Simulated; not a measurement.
System: SiNi$_{3}$, space group Im-3m, 4 atoms in the cell.

```cif
data_structure
_symmetry_space_group_name_H-M 'P 1'
_symmetry_Int_Tables_number 1
_cell_length_a 4.0442
_cell_length_b 4.0442
_cell_length_c 4.0442
_cell_angle_alpha 109.471
_cell_angle_beta 109.471
_cell_angle_gamma 109.471
_cell_volume 50.92
loop_
_atom_site_label
_atom_site_type_symbol
_atom_site_fract_x
_atom_site_fract_y
_atom_site_fract_z
_atom_site_occupancy
Si1 Si 0.00000 0.00000 0.00000 1
Ni1 Ni 0.00000 0.50000 0.50000 1
Ni2 Ni 0.50000 0.00000 0.50000 1
Ni3 Ni 0.50000 0.50000 0.00000 1
```

DFT PBE, scalar-relativistic, plane waves, PAW, no spin polarisation, 14×14×14 k mesh, 420 eV cutoff, Gaussian smearing of 0.1 eV.

What does the calculation give for the electronic structure? The path is Γ–H–N–Γ–P–H|P–N.

A metal: 4 bands cross the Fermi level along this path. Bands cross the Fermi level on every line of the path. At N the nearest levels lie 0.21 eV below and 1.13 eV above the Fermi level. The density of states at the Fermi level isn't well fixed here: it changes fast, and within 0.3 eV it runs from 2.2 to 17 per eV and cell.

The run has no spin polarisation, so a magnetic state may lie lower. The structure is an invented one, so it need not be a known or stable phase.

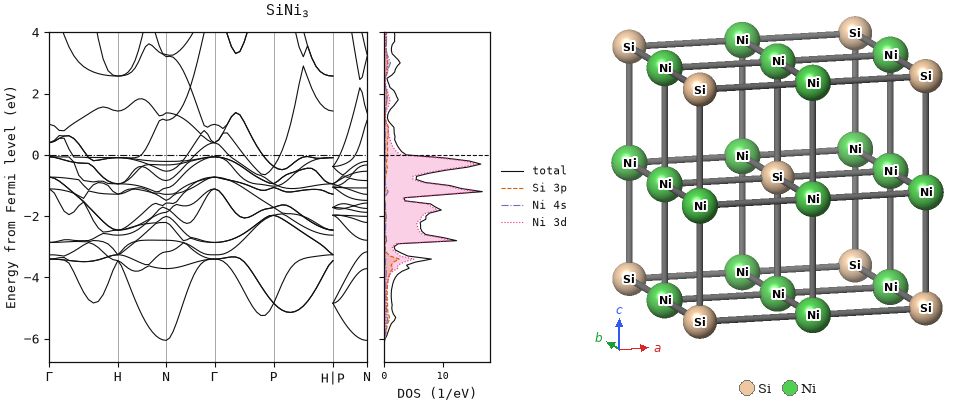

Band structure and density of states, beside the structure. Energies are counted from the Fermi level. The partial curves are projected on Löwdin-orthogonalised atomic shells.

Timing: a run of the PBE single point behind this (4 atoms in its input) took 58 s on one thread of Arm Neoverse V1, with a peak memory of 0.46 GiB. Command: `dft run input.yaml --threads 1 --pin off --max-ram 2560MiB --backend cpu --events-out ev --progress --plain --runs-dir out`. The host was shared with other jobs. The program was a development build.
